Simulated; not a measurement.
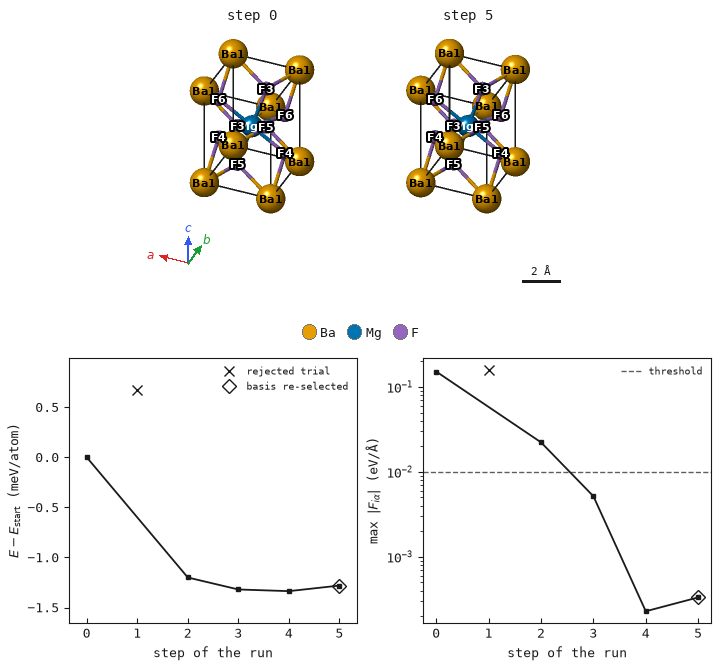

First and last geometry of a relaxation of a crystal of BaMgF$_{4}$ (built on the NaHoF4-123 type type), with the history of the run. Style: ball-and-stick. Shown: the cell of the calculation, from a free direction.

All numbers below come from DFT, r2SCAN+rVV10, plane waves, PAW.

Input
```yaml
crystal:
  lattice:
    - [3.8375124051, 0.0, 0.0]
    - [0.0, 3.8375124051, 0.0]
    - [0.0, 0.0, 5.8721852089]
  atoms:
    - { symbol: Ba, position: [0.0, 0.0, 0.0] }
    - { symbol: Mg, position: [0.5, 0.5, 0.5] }
    - { symbol: F, position: [0.5, 0.0, 0.7081919434] }
    - { symbol: F, position: [0.0, 0.5, 0.2918080566] }
    - { symbol: F, position: [0.5, 0.0, 0.2918080566] }
    - { symbol: F, position: [0.0, 0.5, 0.7081919434] }
kpoints:
  mp_grid: { grid: [6, 6, 4] }
hamiltonian:
  xc: r2scan
  dispersion: rvv10
scf:
  occupations: { method: fermi_dirac, width: 0.03 }
relax:
  f_tol: 0.01
  cell: {}
  max_steps: 120
```

Launched with:
```bash
dft run input.yaml --threads 2 --pin off --max-ram 2211MiB --backend cpu --events-out ev --progress --plain --runs-dir out
```

### Did the run converge, and what did it change?

It converged. Over 3 accepted moves (5 points after the start) the energy falls by 1.3 meV per atom. Largest force component: 0.15 eV/Å at the start, 0.00033 eV/Å at the end. The pressure goes from 0.03 to 0.00 GPa. The line search rejected the trial step at point 1 of the run, counted from 0. At 1 point the geometry stayed and the basis and grid were re-selected for the new cell (energy shift of 0.1 meV per atom at most each time). The largest moves relative to the cell, 0.016 Å, are those of F3, F4, F5 and F6. F4 goes along +c. Mg and Ba stay in place. The volume changes by −0.6 %, with a = b 3.838 → 3.812 Å (−0.7 %), c 5.872 → 5.914 Å (+0.7 %). Among the contacts that change: Mg2–F3 2.275 → 2.261 Å, Ba1–F3 2.573 → 2.582 Å. The space group stays P4/mmm (No. 123).

Run time: the r2SCAN+rVV10 relaxation behind this (6 atoms in its input) took 99 s of wall time on 2 threads of Intel Xeon at 2.5 GHz (Skylake/Cascade Lake), with a peak memory of 0.69 GiB. The host was shared, so the time is rough. The program was a development build.
